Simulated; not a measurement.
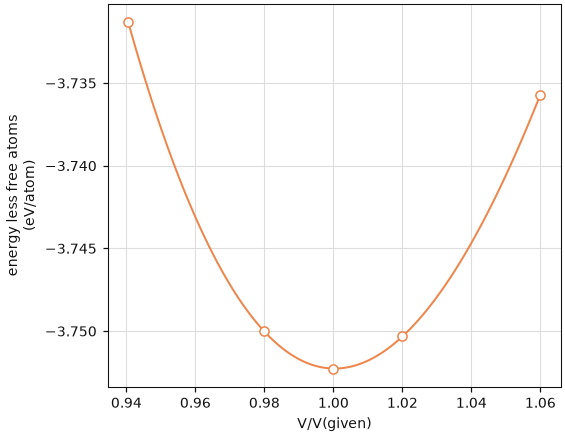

The plot gives the computed energy less free atoms against V/V(given).

Calculation: periodic Kohn-Sham DFT of a crystal at fixed atoms, scaled to the stated factor times the given cell; pressure positive in compression, energy less spherical unpolarised free atoms. Level: PBE.

Question: For which of these solids was it computed?
A. Ru, P6_3/mmc (No. 194), 13.8 Å³/atom
B. Cu, P6_3/mmc (No. 194), 12.0 Å³/atom
C. Al, Pm-3m (No. 221), 20.1 Å³/atom

Answer: B, Cu: energy less free atoms from −3.7523 eV/atom to −3.7313 eV/atom, V0 11.97 Å³/atom, B0 139 GPa. The others give: Ru, energy less free atoms from −9.2454 eV/atom to −9.1920 eV/atom, V0 13.76 Å³/atom, B0 312 GPa; Al, energy less free atoms from −3.3743 eV/atom to −3.3644 eV/atom, V0 20.15 Å³/atom, B0 56.8 GPa.

For Cu, limits of the calculation: the atomic fractions, and in a volume scan the shape, are frozen while scaling, which makes layered, chain and framework solids too stiff.

For Ru, limits of the calculation: the atomic fractions, and in a volume scan the shape, are frozen while scaling, which makes layered, chain and framework solids too stiff.

Run times: 15 timed runs behind this took 2.7 to 67 s of wall time each (median 40 s), on one thread of Arm Neoverse V1 or Arm Neoverse V2. Launch command: `dft run input.yaml --threads 1 --pin off --max-ram 2048MiB --backend cpu --events-out ev --progress --plain --runs-dir out`. The hosts were shared, so the times are rough. The program was a development build.
